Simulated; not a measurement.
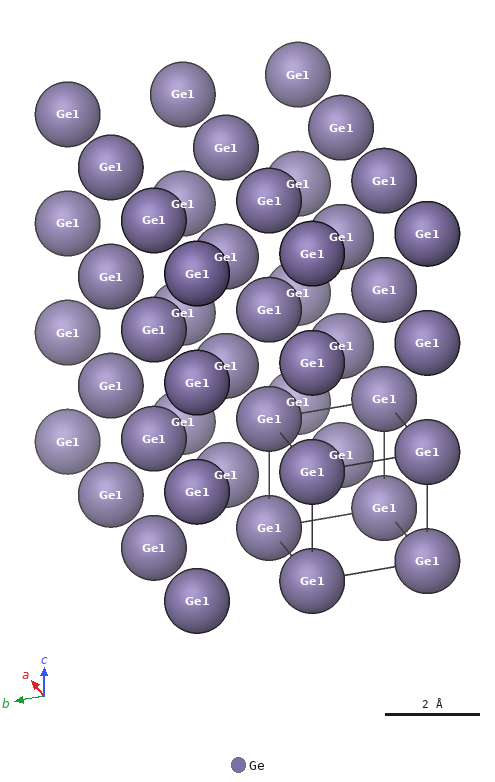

**Figure 1.** The structure as given in the input (spheres-only view of the cell of the calculation, repeated 3 × 2 × 3, seen at an oblique angle; atoms are numbered from 1 in the order of the input). An atom can appear more than once, as a periodic image.

**Single-point calculation, with input and output: Ge**

- system: Ge (Pm-3m, 1 atom in the cell)
- method: DFT, LDA, all-electron LAPW, no spin polarisation

Some settings of this run were made unusual or wrong on purpose. Figures and captions count atoms from 1; the log counts them from 0 in places.

The input:
```yaml
crystal:
  lattice:
    - [2.6435123504, 0.0, 0.0]
    - [0.0, 2.6435123504, 0.0]
    - [0.0, 0.0, 2.6435123504]
  atoms:
    - { symbol: Ge, position: [0.0, 0.0, 0.0] }
kpoints:
  mp_grid: { grid: [15, 15, 15] }
  band_path:
    path:
      - [0.0, 0.0, 0.0]
      - [0.0, 0.5, 0.0]
      - [0.5, 0.5, 0.0]
      - [0.0, 0.0, 0.0]
      - [0.5, 0.5, 0.5]
      - [0.0, 0.5, 0.0]
      - [0.5, 0.5, 0.5]
      - [0.5, 0.5, 0.0]
    npoints: 14
scf:
  occupations: { method: fermi_dirac, width: 0.08 }
  convergence: { dr2_threshold: 1.0e-16 }
  max_iter: 100
hamiltonian:
  xc: lda
  pseudopotentials: { kind: all_electron, lapw: { basis_error: 0.001 } }
output:
  forces: true
  stress: true
  eigenvalues: true
  populations: true
```

Hardware: 1 thread of Arm Neoverse V2, 112 GiB of memory available, shared host.

Run as:
```bash
dft run input.yaml --threads 1 --pin off --max-ram 2048MiB --backend cpu --events-out ev --progress --plain --runs-dir out
```

Output:
```
Ge: projections on atomic orbitals take those of the free atom 1s2 2s2 2p6 3s2 3p6 3d10 4s2 4p2, of charge +0.00 (hamiltonian.pseudopotentials.projection_atoms)
LAPW: plane waves up to 8.277 Å⁻¹, error target 1.0e-3 eV per atom; small_component_spin mean_spin; Ge in spheres of 1.322 Å, 22 of its electrons in bands, Dirac shells [] (how accurate: hamiltonian.pseudopotentials.lapw.basis_error, Limitations)
Engine: dft, aarch64-unknown-linux-gnu
Pseudopotentials: kind: all_electron
Pseudopotential: Ge, LAPW, valence charge 22, lapw/all_electron/scalar/gaussian/Ge, Koelling and Harmon's equation, gaussian nucleus
Functional definition: SPW92
  exchange = slater_x
  correlation = pw_c
Crystal: 1 atoms, lattice volume = 18.473 Å³
Basis set: ecut = 261.0466363586659 eV, 179 PW (Γ), exchange–correlation at level 2
Bands: 15, of which v1, the nominal top of the filled ones, is band 11 counted from 1 (10 counted from 0)
Symmetry: 48 space group operations
Space group: Pm-3m (ITA 221), of the structure as read, at distance tolerance 2.6e-5 Å
k-points: 120 of 3375
Non-local potential: Ge, projectors of the file, none
Initial density: superposition of atomic densities (chi_scale 0.1, normalization cell)
Initial wavefunctions: plane waves of lowest kinetic energy (no species holds an atomic orbital)
Functional: x = slater, c = lda
iter 1 solved again at ethr=7.87e-5 eV; its pass at ethr=1.00e-1 eV (dr2=1.73e-2 eV) is discarded
SCF iter   1: F=—  HF=-57036.979743 eV  |F-HF|=—  |Δ(HF+E_count)|=         —  Δρ=1.21e-2  dr2=1.73e-2  ethr=7.87e-5  ⟨swp⟩=3.1  Hψ=12324  notcnv=0
preconditioner: auto → none  [metal: Δε(μ)=0.025 eV  Ē_g=27.340 eV  σ=0.080 eV  W_gap=0.08  n_scr=6 (ndim 8)  ℏωp=32.3 eV  f_vac=0.000  D(μ)=0.57/eV (n_scr^D=0)  sad-step TF]
SCF iter   2: F=—  HF=-57036.968014 eV  |F-HF|=—  |Δ(HF+E_count)|=   1.17e-2  Δρ=8.33e-3  dr2=1.07e-2  ethr=7.87e-5  ⟨swp⟩=2.0  Hψ=5138  notcnv=0
SCF iter   3: F=—  HF=-57036.966515 eV  |F-HF|=—  |Δ(HF+E_count)|=   1.50e-3  Δρ=3.67e-3  dr2=1.96e-3  ethr=4.88e-5  ⟨swp⟩=2.0  Hψ=5140  notcnv=0
iter 4 solved again at ethr=2.84e-8 eV; its pass at ethr=8.90e-6 eV (dr2=6.25e-6 eV) is discarded
SCF iter   4: F=—  HF=-57036.966259 eV  |F-HF|=—  |Δ(HF+E_count)|=   2.57e-4  Δρ=1.84e-4  dr2=6.24e-6  ethr=2.84e-8  ⟨swp⟩=2.0  Hψ=8749  notcnv=0
SCF iter   5: F=—  HF=-57036.966255 eV  |F-HF|=—  |Δ(HF+E_count)|=   4.01e-6  Δρ=3.03e-5  dr2=1.06e-7  ethr=2.84e-8  ⟨swp⟩=2.0  Hψ=5138  notcnv=0
SCF iter   6: F=—  HF=-57036.966255 eV  |F-HF|=—  |Δ(HF+E_count)|=   8.40e-8  Δρ=1.57e-6  dr2=2.85e-10  ethr=4.81e-10  ⟨swp⟩=2.8  Hψ=5246  notcnv=0
SCF iter   7: F=—  HF=-57036.966255 eV  |F-HF|=—  |Δ(HF+E_count)|=  2.84e-10  Δρ=7.59e-8  dr2=5.72e-13  ethr=1.60e-12 (applied; sched 1.30e-12)  ⟨swp⟩=2.9  Hψ=5327  notcnv=0
SCF iter   8: F=—  HF=-57036.966255 eV  |F-HF|=—  |Δ(HF+E_count)|=  6.55e-11  Δρ=2.28e-9  dr2=1.00e-15  ethr=1.47e-12 (applied; sched 1.00e-12)  ⟨swp⟩=2.0  Hψ=5138  notcnv=0
SCF iter   9: F=-57036.966255 eV  HF=-57036.966255 eV  |F-HF|=7.28e-12  |Δ(HF+E_count)|=  6.55e-11  Δρ=1.13e-10  dr2=9.21e-19  ethr=1.47e-12 (applied; sched 1.00e-12)  ⟨swp⟩=2.0  Hψ=5138  notcnv=0
SCF 1 converged in 9 iterations: F = -57036.966255 eV  dr2 = 9.21e-19
```

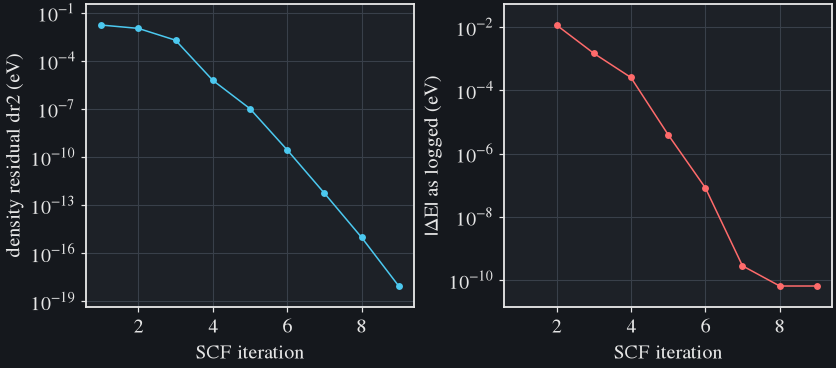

**Figure 2.** Convergence of the self-consistent field: density residual dr2 and size of the energy change against the SCF iteration. The residual falls at every step.

```
NSCF: frozen V_eff on 99 k-points
SCF converged after 9 iterations
Free energy (F): -57036.966255 eV
Harris-Foulkes:  -57036.966255 eV  (|F-HF|=7.28e-12)
Internal energy: -57036.954755 eV  (E = F + TS)
E sigma→0 (E₀):  -57036.960505 eV
Entropy (-TS):   -0.011499 eV (-11.499 meV/atom)
Fermi energy:    12.473131 eV
--- Per-component energies (eV) ---
  E_band       = -979.786607
  E_kinetic    = 58211.168875
  E_xc         = -2089.848042
  E_electrostatic = -113158.275588  (all electrons and nuclei)
  E_smearing   = -0.011499  (= −TS)
  E_closure    = 0.000000  (closes the sum)
  E_atoms      = -57031.971756  (free atoms, spherical and without spin; not in F)
  Σ components = -57036.966255   (vs F -57036.966255, Δ=0.00e0)
  Basis errors (estimates in eV, not in F): energy 3.3e-4 per atom: plane waves 3.2e-4 (1.7e-4 summed), levels above the bands 2.6e-41, relativity 2.1e-9, radial functions 9.5e-6, core shells 1.1e-13; eigenvalues (radial functions only) 5.5e-5; not estimated: angular momenta, meshes, grids; target (lapw.basis_error) 1.0e-3; muffin-tin radii Ge 1.322 Å
--- Forces (eV/Å), atoms counted from 1 ---
  atom   1  Ge    -0.00000000    -0.00000000    -0.00000000
  max |Σ_I F_I| component: 5.34e-32 eV/Å
--- Stress (GPa, compression-positive) ---
        0.036753       0.000000       0.000000
        0.000000       0.036753       0.000000
        0.000000       0.000000       0.036753
  P = ⅓ Tr σ = 0.0368 GPa (0.368 kbar)
--- Band table (eV; the first three rows and the last of 120) ---
  k-point 0: bands = ["-150.1771", "-97.8210", "-97.8210", "-97.8210", "-12.2884", "-12.2884", "-11.9857", "-11.9857", "-11.9857", "-0.8495", "19.4435", "19.4435", "19.4435", "22.8772", "22.8772"]
  k-point 1: bands = ["-150.1771", "-97.8212", "-97.8210", "-97.8210", "-12.2877", "-12.2783", "-11.9891", "-11.9891", "-11.9854", "-0.7573", "18.0715", "19.5333", "19.5333", "22.9577", "23.9169"]
  k-point 2: bands = ["-150.1771", "-97.8219", "-97.8210", "-97.8210", "-12.2855", "-12.2497", "-11.9989", "-11.9989", "-11.9845", "-0.4810", "15.8133", "19.7985", "19.7985", "23.1984", "24.8209"]
  k-point 119: bands = ["-150.1761", "-97.8255", "-97.8255", "-97.8255", "-12.1619", "-12.1616", "-12.1616", "-11.8955", "-11.8955", "11.3779", "12.8371", "12.8371", "13.7679", "19.4461", "19.6785"]
--- Löwdin populations: 1 site ---
  site symbol       q [e]
     0     Ge     31.9766
  spilling = 0.000732 (of n_electrons = 32.000000)
```

File populations.tsv:
```
# site	symbol	l	j	q
# orbitals = lowdin
# n_electrons = 32.000000
# spilling = 0.000732
# projection_atom_Ge: 1s2 2s2 2p6 3s2 3p6 3d10 4s2 4p2
0	Ge	0_1S	-	1.999990
0	Ge	0_2S	-	1.999583
0	Ge	0_3S	-	1.991248
0	Ge	0_4S	-	1.487912
0	Ge	1_2P	-	5.999985
0	Ge	1_3P	-	5.997346
0	Ge	1_4P	-	2.504648
0	Ge	2_3D	-	9.995852
```

What the run reported:

- outcome: converged
- space group (tolerance 0.01 Å): Pm-3m (221)
- electrons in bands: 22
- free energy: −57036.9663 eV
- Fermi energy: 12.473 eV
- pressure: 0.04 GPa
- largest force (length of the vector): under 0.001 eV/Å
- wall time: 10 s
- peak memory: 0.27 GiB

This input holds a deliberate fault: an extremely tight threshold (`scf.convergence.dr2_threshold`). The threshold was met all the same, at the cost of more iterations.
